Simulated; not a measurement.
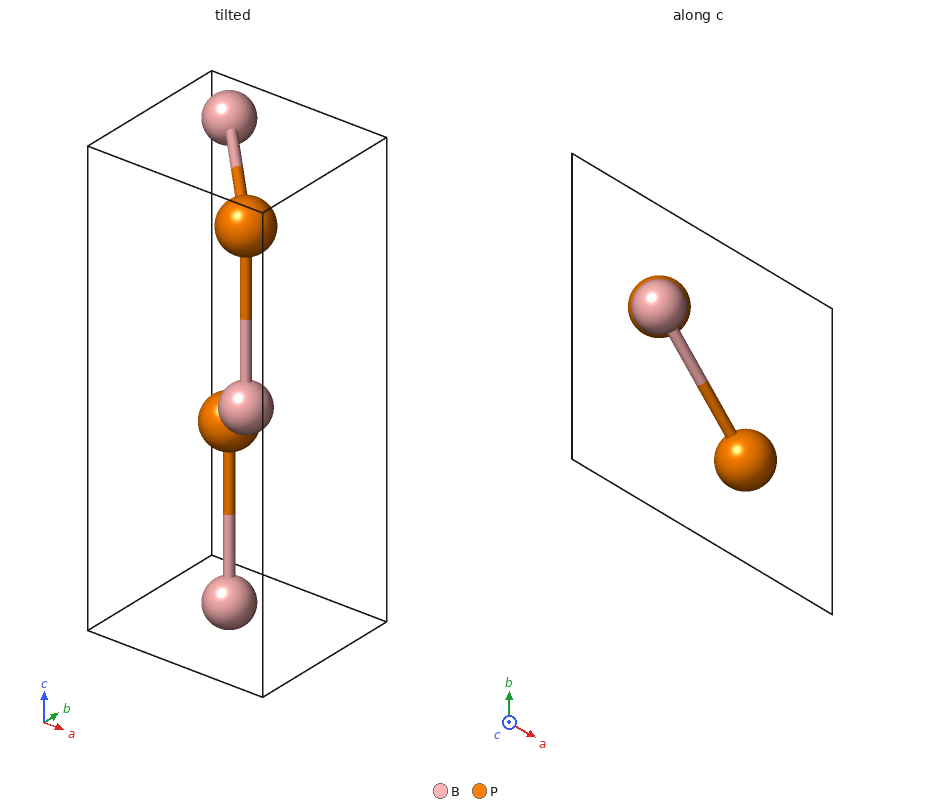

The image is a ball-and-stick drawing of a crystal, viewed slightly off an axis and along the c axis. The wireframe shows the unit cell.

BP, a = 3.191 Å, b = 3.218 Å, c = 5.295 Å, α = 90.00°, β = 90.00°, γ = 120.86°. Strictly the space group is P2_1 (No. 4, within 0.01 Å). It is a distorted form of a primitive hexagonal structure, space group P6_3mc (No. 186) within 0.25 Å: wurtzite. The structure comes from a structure type filled with these elements by a generator (whether the compound takes this form wasn't checked). The cell was then strained or its atoms displaced on purpose. It was run through an electronic-structure code as a DFT input.

This one geometry was computed with an electronic-structure code (DFT, plane waves, PAW) at three levels of theory: r2SCAN, HSE06 and PBE. It was relaxed with r2SCAN and then strained.

Q: Which level gives the highest pressure at this volume, and what does that say about its equilibrium volume?

A: Highest: PBE (1.3 GPa), which points to the largest equilibrium volume. Lowest, with the smallest volume: HSE06 (-1.3 GPa). Levels within 0.5 GPa of each other can't be told apart.

Q: How does the band gap change with the level of theory?

A: PBE: a gap of 0.90 eV, indirect; r2SCAN: a gap of 1.06 eV, indirect; HSE06: a gap of 1.61 eV, indirect.

Q: Collect the results in a table.

A:
| level | cutoff (eV) | k-mesh of the run's cell | gap (eV) | pressure (GPa) |
| --- | --- | --- | --- | --- |
| r2SCAN | 500 | 12×12×6 | 1.06 | 0.0 |
| HSE06 | 420 | 6×6×4 | 1.61 | -1.3 |
| PBE | 420 | 12×12×6 | 0.90 | 1.3 |

Gaps are taken on the k-mesh, the band path or extra points of each run.

Wall-clock times with 4 atoms in the input: PBE single point, 28 s; r2SCAN single point, 52 s; HSE06 single point, 4.4 min. They ran on 2 threads (processor not recorded). Launch command: `dft run input.yaml --threads 2 --pin off --max-ram 2211MiB --backend cpu --events-out ev --progress --plain --runs-dir out`. This isn't a like-for-like benchmark. The program was a development build.
